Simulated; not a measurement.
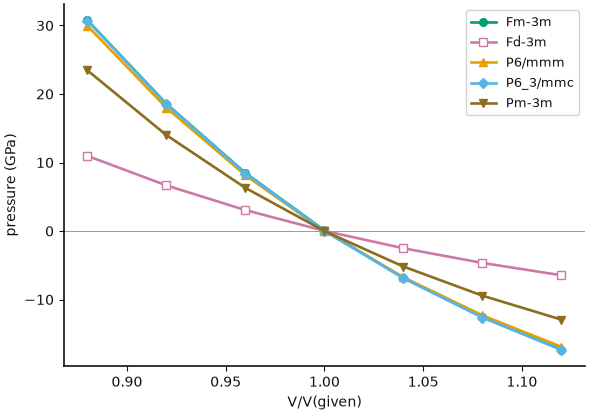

The figure shows the pressure against V/V(given), with one curve for each structure, for Ta.

Computed with an electronic-structure code: plane-wave DFT, scalar-relativistic PAW made under PBE with cores redone for the functional, no dispersion; the given relaxed cell is scaled uniformly, energy at zero smearing counts from the unscaled cell, pressure at the given Fermi-Dirac smearing is positive in compression. Level: PBE, no spin polarisation.

wave cutoff 420 eV; smearing width 0.1 eV.

Settings that differ: Fm-3m: k mesh 14×14×14; Fd-3m: k mesh 10×10×10; P6/mmm: k mesh 9×9×13; P6_3/mmc: k mesh 14×14×4; Pm-3m: k mesh 13×13×13; V(given) differs: Fm-3m 18.83 Å³/atom, Fd-3m 28.46 Å³/atom, P6/mmm 18.65 Å³/atom, P6_3/mmc 18.80 Å³/atom, Pm-3m 20.62 Å³/atom.

For Fm-3m: what does the pressure do across the range?

It falls from 30.75 GPa at V/V(given) 0.88 to −17.30 GPa at 1.12, and changes sign near 1.00.

For Fd-3m: read off the course of the pressure.

It falls from 10.96 GPa at V/V(given) 0.88 to −6.46 GPa at 1.12, and changes sign near 1.00.

For P6/mmm: what does the pressure do across the range?

It falls from 29.94 GPa at V/V(given) 0.88 to −16.91 GPa at 1.12, and changes sign near 1.00.

Cost: 35 timed runs behind this (PBE equation of state) took 1.2 to 17 s of wall time each (median 3.9 s), on one thread of Intel Xeon Platinum 8259CL (Skylake/Cascade Lake). Launch command: `dft run input.yaml --threads 1 --pin off --max-ram 3584MiB --backend cpu --events-out ev --progress --plain --runs-dir out`. The hosts were shared, so the times are rough. The program was a development build.
